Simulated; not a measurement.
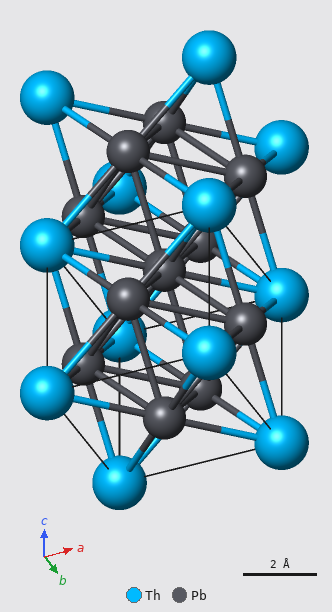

The starting point is a crystal of ThPb$_{3}$ (built on the AuCu3 type). A ball-and-stick model of the cell of the calculation, repeated 1 × 1 × 2 with one cell outlined, seen from a free direction.

Computed with an electronic-structure code, DFT PBE, spin-orbit coupling, plane waves, PAW. Settings: plane-wave cutoff 420 eV; k-point mesh 8 × 8 × 8; occupations gaussian; smearing width 0.05 eV; spin-orbit.

Now this is done to it. The cell is strained by +1.0 % along [1 0 1], −1.0 % along [1 0 −1], none along the third axis (volume 0.0 %), the atoms keeping their fractional coordinates. No relaxation follows.

The input:
```yaml
crystal:
  lattice:
    - [4.9168899674, 0.0, 0.0491688997]
    - [0.0, 4.9168899674, 0.0]
    - [0.0491688997, 0.0, 4.9168899674]
  atoms:
    - { symbol: Th, position: [0.0, 0.0, 0.0] }
    - { symbol: Pb, position: [0.0, 0.5, 0.5] }
    - { symbol: Pb, position: [0.5, 0.5, 0.0] }
    - { symbol: Pb, position: [0.5, 0.0, 0.5] }
basis:
  ecutwfc: 420
  ecutrho_ratio: 4
kpoints:
  mp_grid: { grid: [8, 8, 8] }
hamiltonian:
  xc: pbe
scf:
  occupations: { method: gaussian, width: 0.05 }
output:
  forces: true
  stress: true
  eigenvalues: true
  populations: true
  hubbard: { sites: [{ species: Th, l: f }] }
magnetization:
  noncollinear: true
  spin_orbit: true
```

Command:
```bash
dft run input.yaml --threads 4 --pin off --max-ram 8192MiB --backend cpu --events-out ev --progress --plain --runs-dir out
```

What is the effect?

Answer. Near-neighbour distances before and after: Pb–Th 3.477 → 3.442 to 3.512 Å, Pb–Pb 3.477 → 3.442 to 3.512 Å. The space group (tolerance 0.01 Å) goes from Pm-3m (No. 221) to Cmmm (No. 65). The energy rises by 1.1 meV per atom. Pressure: 0.0 GPa before, 0.0 GPa after. The principal stresses (compression positive) are 0.6 GPa along [1 0 −1], −0.5 GPa along [1 0 1], none along the third axis. All forces vanish by symmetry.

Cost: of two timed runs behind this (PBE single point with spin-orbit coupling; inputs of 4 atoms), the shorter needed 21 s of wall time and the longer 60 s, on 4 threads of Arm Neoverse V2. The hosts were shared, so the times are rough. The program was a development build.
